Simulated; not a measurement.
Zr12H: several calculations on one system

**1. Relaxation**

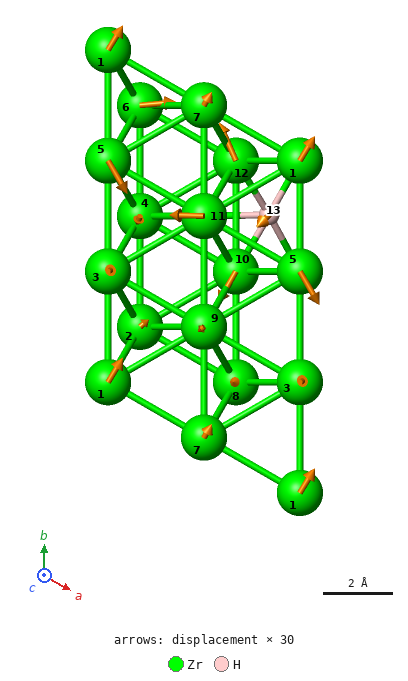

A relaxation of a defect cell of composition Zr$_{12}$H. The starting structure is drawn; orange arrows show the displacements, magnified 30 times.

Style: ball-and-stick. Shown: the cell of the calculation, along the c axis.

It is an interstitial H in hcp Zr. The run prepares the start of a later molecular dynamics calculation, from a guessed geometry.

The calculation used an electronic-structure code, DFT PBE, scalar-relativistic, plane waves, PAW.

Input file:
```yaml
crystal:
  lattice:
    - [6.46, 0.0, 0.0]
    - [-4.845, 8.391786, 0.0]
    - [0.0, 0.0, 5.14539]
  atoms:
    - { symbol: Zr, position: [0.0, 0.0, 0.0] }
    - { symbol: Zr, position: [0.1666667, 0.2222222, 0.5] }
    - { symbol: Zr, position: [0.0, 0.3333333, 0.0] }
    - { symbol: Zr, position: [0.1666667, 0.5555556, 0.5] }
    - { symbol: Zr, position: [0.0, 0.6666667, 0.0] }
    - { symbol: Zr, position: [0.1666667, 0.8888889, 0.5] }
    - { symbol: Zr, position: [0.5, 0.0, 0.0] }
    - { symbol: Zr, position: [0.6666667, 0.2222222, 0.5] }
    - { symbol: Zr, position: [0.5, 0.3333333, 0.0] }
    - { symbol: Zr, position: [0.6666667, 0.5555556, 0.5] }
    - { symbol: Zr, position: [0.5, 0.6666667, 0.0] }
    - { symbol: Zr, position: [0.6666667, 0.8888889, 0.5] }
    - { symbol: H, position: [0.8397014, 0.7834591, 0.2435962] }
basis:
  ecutwfc: 420.0
kpoints:
  mp_grid: { grid: [3, 2, 3] }
hamiltonian:
  xc: pbe
scf:
  occupations: { method: fermi_dirac, width: 0.1 }
  lower_state_search: "off"
relax:
  f_tol: 0.08
  max_steps: 25
  adjacent_minimum: "off"
```

Launched with:
```bash
dft run input.yaml --threads 2 --pin off --max-ram 5120MiB --backend cpu --events-out ev --progress --plain --runs-dir out
```

**Which element moves most?**

Zirconium: up to 0.041 Å, against 0.022 Å for hydrogen.

**What happened in the run?**

Zr12 moves most: 0.041 Å roughly along [−1 1 0]. Largest moves by element: Zr 0.041 Å, H 0.022 Å. The cell stays as it was. Near-neighbour distances that change, for instance: Zr10–Zr12 3.230 → 3.298 Å, Zr5–Zr11 3.230 → 3.167 Å, Zr1–Zr5 3.230 → 3.287 Å, Zr1–Zr11 3.230 → 3.284 Å. After 1 accepted move (2 points after the start) the energy has fallen by 33.0 meV per cell of the calculation. The largest force component goes from 0.29 to 0.054 eV/Å. The line search rejected the trial step at point 1 of the run, counted from 0.

Limits of the set-up: the k-point mesh may be coarse for a cell with partly filled bands; the periodic images lie only 5.1 Å apart, so the values are limited by the cell's size.

**2. Dynamics**

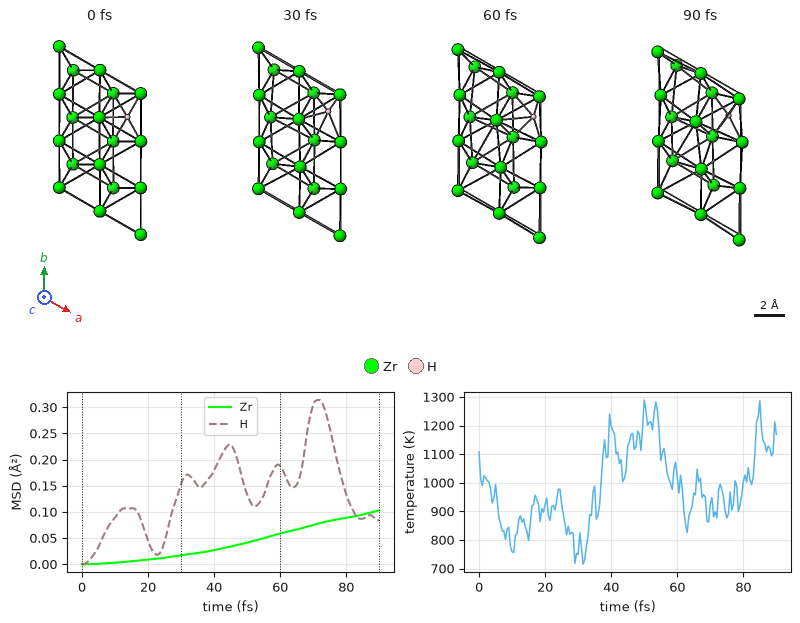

Molecular dynamics of Zr with an interstitial H (13 atoms in the cell), 90 fs long. Frames and the history of the run. A ball-and-stick model of the simulation cell, seen along the c axis. Bonds to atoms that aren't drawn are left out.

Method: DFT PBE, scalar-relativistic, plane waves, PAW. Run with plane-wave cutoff 420 eV; k-point mesh 3 × 2 × 3; Fermi-Dirac smearing 0.1 eV; Langevin thermostat (NVT); set temperature 1200 K; time step 0.5 fs; friction 0.02 per fs.

The input:
```yaml
crystal:
  lattice:
    - [6.46, 0.0, 0.0]
    - [-4.845, 8.391786, 0.0]
    - [0.0, 0.0, 5.14539]
  atoms:
    - { symbol: Zr, position: [0.00260752, 0.00334919, 0.00054877] }
    - { symbol: Zr, position: [0.16823573, 0.2234949, 0.50005261] }
    - { symbol: Zr, position: [0.00107754, 0.3339866, -0.00249258] }
    - { symbol: Zr, position: [0.1660942, 0.55448362, 0.49830961] }
    - { symbol: Zr, position: [0.00340122, 0.664425, 0.00036934] }
    - { symbol: Zr, position: [0.17306725, 0.89134793, 0.50169711] }
    - { symbol: Zr, position: [0.50138673, 0.00182939, 0.0009921] }
    - { symbol: Zr, position: [0.66620618, 0.22209879, 0.50185374] }
    - { symbol: Zr, position: [0.49895799, 0.33248447, -0.00049877] }
    - { symbol: Zr, position: [0.66356168, 0.55136495, 0.49999145] }
    - { symbol: Zr, position: [0.49389426, 0.66473194, -0.00248785] }
    - { symbol: Zr, position: [0.66371641, 0.89176098, 0.49911901] }
    - { symbol: H, position: [0.83749488, 0.78143476, 0.24614165] }
basis:
  ecutwfc: 420.0
kpoints:
  mp_grid: { grid: [3, 2, 3] }
hamiltonian:
  xc: pbe
scf:
  occupations: { method: fermi_dirac, width: 0.1 }
  lower_state_search: "off"
md:
  timestep: 0.5
  n_steps: 180
  ensemble: nvt_langevin
  temperature: 1200.0
  initial_velocities: maxwell_boltzmann
  seed: 975102
  friction: 0.02
```

Launched with:
```bash
dft run input.yaml --threads 2 --pin off --max-ram 5120MiB --backend cpu --events-out ev --progress --plain --runs-dir out
```

Describe the run.

In the second half of the run the atoms are, in the root-mean-square, this far from where they began (common drift taken out): H 0.41 Å, Zr 0.26 Å. The run lasts only 90 fs, too short to tell vibration from diffusion. Over the second half the temperature averages 1046 K (spread ±120 K). The potential energy still changes at the end, so equilibrium isn't shown. The potential energy in the second half lies on average 117 meV per atom above the first frame.

Limits of the set-up: the k-point mesh may be coarse for a cell with partly filled bands; the periodic images lie only 5.1 Å apart, so the values are limited by the cell's size.

The run took 17 min on 2 threads of Intel(R) Xeon(R) Platinum 8375C CPU @ 2.90GHz (Ice Lake), on a shared host, peak memory 0.88 GiB.

**3. Dynamics**

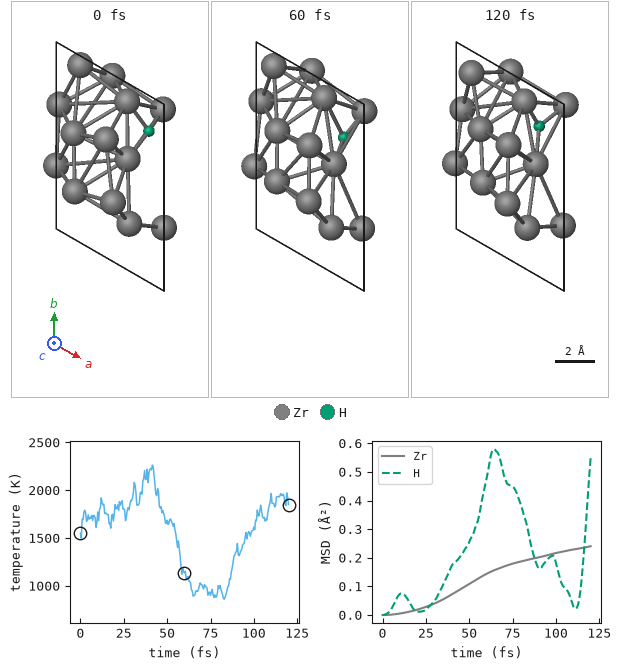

Molecular dynamics of Zr with an interstitial H (13 atoms in the cell), 120 fs long. It starts from the last geometry of an earlier run, with fresh velocities. Frames and the history of the run. A ball-and-stick model of the simulation cell, seen along the c axis. Bonds to atoms that aren't drawn are left out.

These are results of DFT PBE, scalar-relativistic, plane waves, PAW, not measurements. Set-up: plane-wave cutoff 420 eV; k-point mesh 3 × 2 × 3; Fermi-Dirac smearing 0.1 eV; Langevin thermostat (NVT); set temperature 1680 K; time step 0.5 fs; friction 0.01 per fs.

Describe the run.

The mean temperature in the second half is 1357 K (standard deviation 389 K). The potential energy in the second half lies on average 105 meV per atom above the first frame. Root-mean-square distances from the starting positions over the second half, with the common drift of all atoms taken out: H 0.54 Å, Zr 0.45 Å. The run lasts only 120 fs, too short to tell vibration from diffusion.

Limits of the set-up: the k-point mesh may be coarse for a cell with partly filled bands; the periodic images lie only 5.1 Å apart, so the values are limited by the cell's size.
